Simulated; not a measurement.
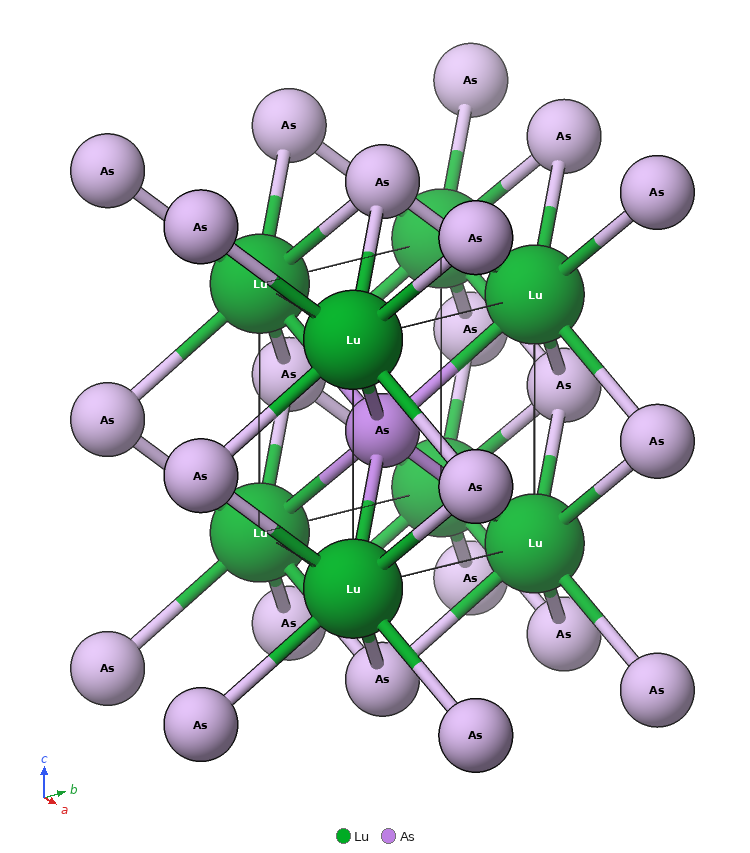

The crystal in a ball-and-stick representation, seen slightly off an axis. Thin lines show the conventional unit cell, with boundary atoms drawn in all their periodic places. Bonds that leave the box are completed with the atoms at their other ends, in fainter colours.

LuAs, tungsten carbide (WC) type, space group P-6m2 (No. 187), a = 3.936 Å, b = 3.936 Å, c = 3.585 Å, α = 90.00°, β = 90.00°, γ = 120.00°. The structure comes from a structure type filled with these elements by a generator (whether the compound takes this form wasn't checked). Earlier steps of the study, as a rule a relaxation of our own, may have changed the cell and positions, so they can lie some per cent off the listed ones. The program was used for an electronic-structure calculation on it.

This one geometry was computed with an electronic-structure code (DFT, plane waves, PAW) at four levels of theory: PBE with spin-orbit coupling, LDA, r2SCAN and PBEsol.

### Which level gives the highest pressure at this volume, and what does that say about its equilibrium volume?

Highest: PBE with spin-orbit coupling (-0.2 GPa), which points to the largest equilibrium volume. Lowest, with the smallest volume: LDA (-5.8 GPa). Levels within 0.5 GPa of each other can't be told apart.

### How does the band gap change with the level of theory?

All levels give a metal.

### Collect the results in a table.

| level | cutoff (eV) | k-mesh of the run's cell | gap (eV) | pressure (GPa) |
| --- | --- | --- | --- | --- |
| PBE with spin-orbit coupling | 420 | 10×10×10 | metal | -0.2 |
| LDA | 420 | 10×10×10 | metal | -5.8 |
| r2SCAN | 500 | 10×10×10 | metal | -1.0 |
| PBEsol | 420 | 10×10×10 | metal | -3.3 |

Gaps are taken on the k-mesh, the band path or extra points of each run.

Wall time of the runs with 2 atoms in the input: LDA single point, 6.1 s; PBEsol single point, 6.5 s; r2SCAN single point, 16 s; PBE single point with spin-orbit coupling, 38 s. They ran on 2 threads of Arm Neoverse V2. Launch command: `dft run input.yaml --threads 2 --pin off --max-ram 2662MiB --backend cpu --events-out ev --progress --plain --runs-dir out`. This isn't a like-for-like benchmark. The hosts were shared, so the times are rough. The program was a development build.
